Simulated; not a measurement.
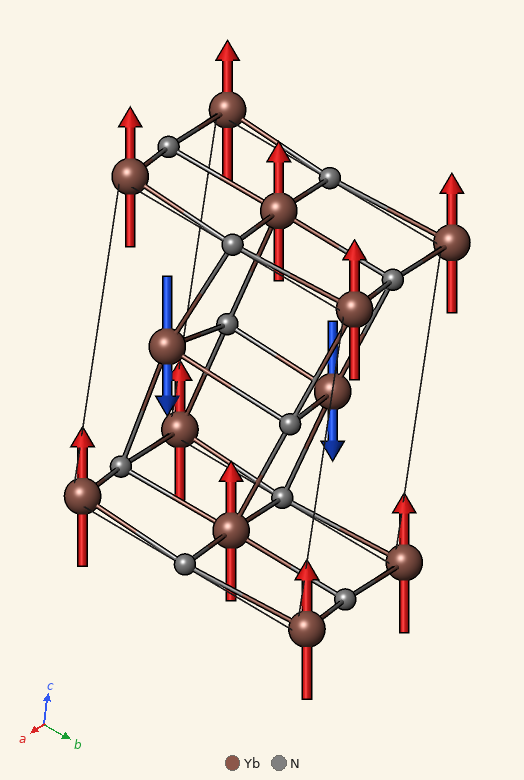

Ball-and-stick representation of a periodic structure, projected slightly off an axis. The edges of the cell (the run's own, in a reduced setting) are marked. Arrows are the site magnetic moments above 0.25 μB (those induced on non-metal atoms are left out); longer means larger, and red and blue are up and down (without spin-orbit coupling the axis itself is arbitrary).

This is one of several states within 2 meV/atom of each other for YbN. Computational set-up: DFT, PAW plane waves, PBE+U, an energy cutoff of 420 eV, k-points about 0.38 Å⁻¹ apart, Gaussian smearing of 0.16 eV, U_eff = 4.67 eV on Yb f, collinear spins.

Q: How are the moments ordered?

A: Antiferromagnetic (within this cell). Site moments: 2 Yb +0.9 μB and 2 Yb −0.9 μB. The net spin moment of the whole cell is 0.0 μB.

Provenance: a known structure type with the cell strained and the atoms shaken on purpose; not relaxed. It was run through an electronic-structure code as a DFT input.

At this level of theory the cell isn't at rest (compressed, at 22 GPa and force components up to 5.1 eV/Å), so its distances can differ from those at equilibrium, the more so the softer the solid, and its magnetic state may change on relaxation.

The run behind this (8 atoms in its input) needed 6.4 min of wall time on one thread (processor not recorded). The program was a development build.
